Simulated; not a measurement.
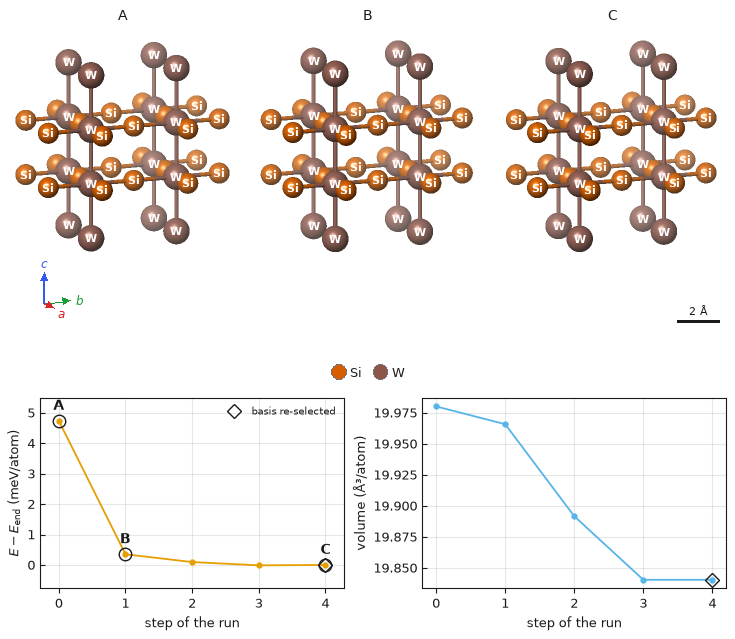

Frames of a relaxation of solid Si2W (a generated structure, set up in Cmmm), marked on the history of the run. The picture is a ball-and-stick view of the cell of the calculation, seen slightly off an axis.

Theory: DFT PBE, scalar-relativistic, plane waves, PAW.

Input
```yaml
crystal:
  lattice:
    - [2.8169399582, -4.0197293744, 0.0]
    - [2.8169399582, 4.0197293744, 0.0]
    - [0.0, 0.0, 2.6467591933]
  atoms:
    - { symbol: Si, position: [0.0, 0.5, 0.0] }
    - { symbol: Si, position: [0.5, 0.0, 0.0] }
    - { symbol: W, position: [0.0, 0.0, 0.0] }
basis:
  ecutwfc: 420
kpoints:
  mp_grid: { grid: [10, 10, 18] }
hamiltonian:
  xc: pbe
scf:
  occupations: { method: gaussian, width: 0.1 }
output:
  forces: true
  stress: true
  eigenvalues: true
relax:
  adjacent_minimum: "off"
  f_tol: 0.01
  max_steps: 80
  cell: { stress_tol: 0.05 }
```

Command:
```bash
dft run input.yaml --threads 1 --pin off --max-ram 2560MiB --backend cpu --events-out ev --progress --plain --runs-dir out
```

Question: Describe the path.

Answer: After 3 accepted moves (4 points after the start) the energy has fallen by 4.7 meV per atom. All forces vanish by symmetry, so only the cell relaxes. Pressure: −0.23 GPa at the start and 0.01 GPa at the end. The SCF was repeated once at an unchanged geometry on a basis and grid sized afresh for the cell, which shifted the energy by less than 0.05 meV per atom at most. No atom moves by more than 0.005 Å relative to the cell. The drawn cell changes as follows: a = b 4.908 → 4.888 Å (−0.4 %), c 2.647 → 2.677 Å (+1.1 %), γ 110.0° → 111.5°; the volume changes by −0.7 %. Near-neighbour distances that change, for instance: W3–W3 2.647 → 2.677 Å, Si1–W3 2.454 → 2.444 Å. The space group stays Cmmm (No. 65). Cost: 37 s on 1 thread of AMD EPYC 9R45 96-Core Processor (Zen 5), on a shared host, peak memory 0.58 GiB. Energy changes below include the shifts from bases selected anew. From step 0 to 1: energy −4.4 meV per atom. From step 1 to 4: volume −0.6 %, energy −0.4 meV per atom.
